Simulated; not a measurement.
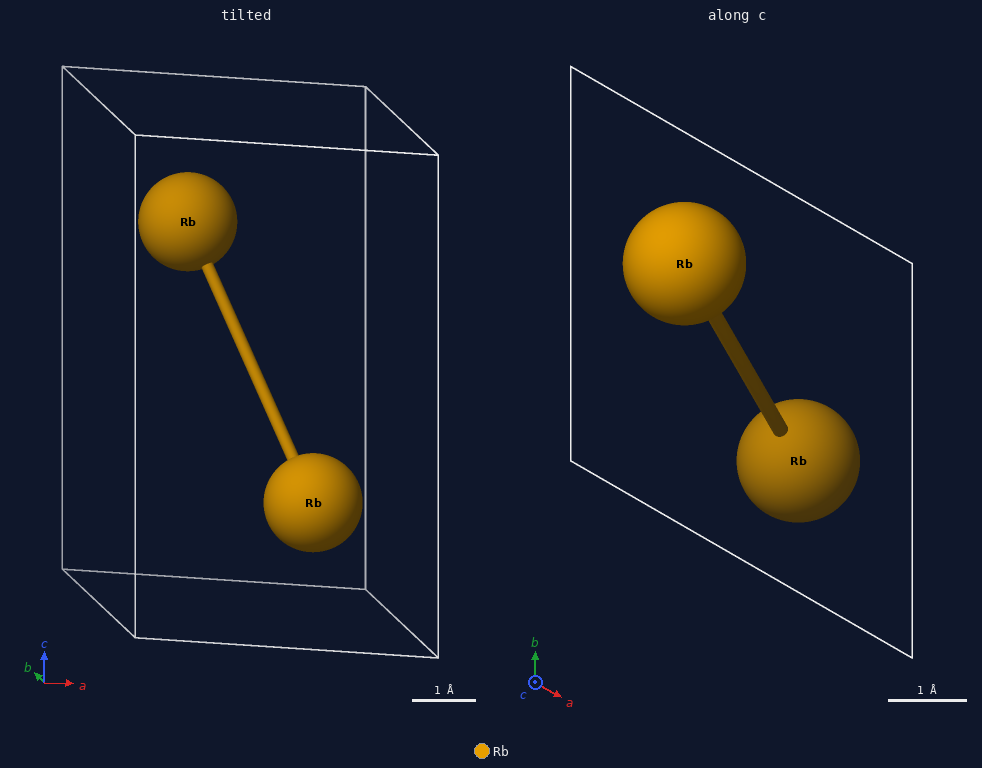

Crystal structure, ball-and-stick style, seen slightly off an axis and along the c axis. The edges of the conventional unit cell are marked.

Rb, space group P6_3/mmc (No. 194), a = 5.06 Å, b = 5.06 Å, c = 8.24 Å, α = 90.00°, β = 90.00°, γ = 120.00°.

Level of theory and settings: DFT PBE, scalar-relativistic, plane waves, PAW, 420 eV cutoff, Brillouin-zone sampling on a 21×21×12 mesh, Gaussian smearing of 0.1 eV, no spin polarisation.

> Classify it as metallic or gapped, with the value.

No gap: in this calculation bands cross the Fermi level.

> What is the pressure at this volume?

The computed pressure is 0.0 GPa, close to zero.

The structure comes from a structure type filled with this element by a generator (whether the element takes this form wasn't checked). Earlier steps of the study may have refined or changed the cell and positions. A calculation with the program used it as input.

Time and hardware: the PBE single point behind this (2 atoms in its input) took 41 s of wall time on one thread of Arm Neoverse V2, with a peak memory of 0.88 GiB. The host was shared, and the program was a development build.
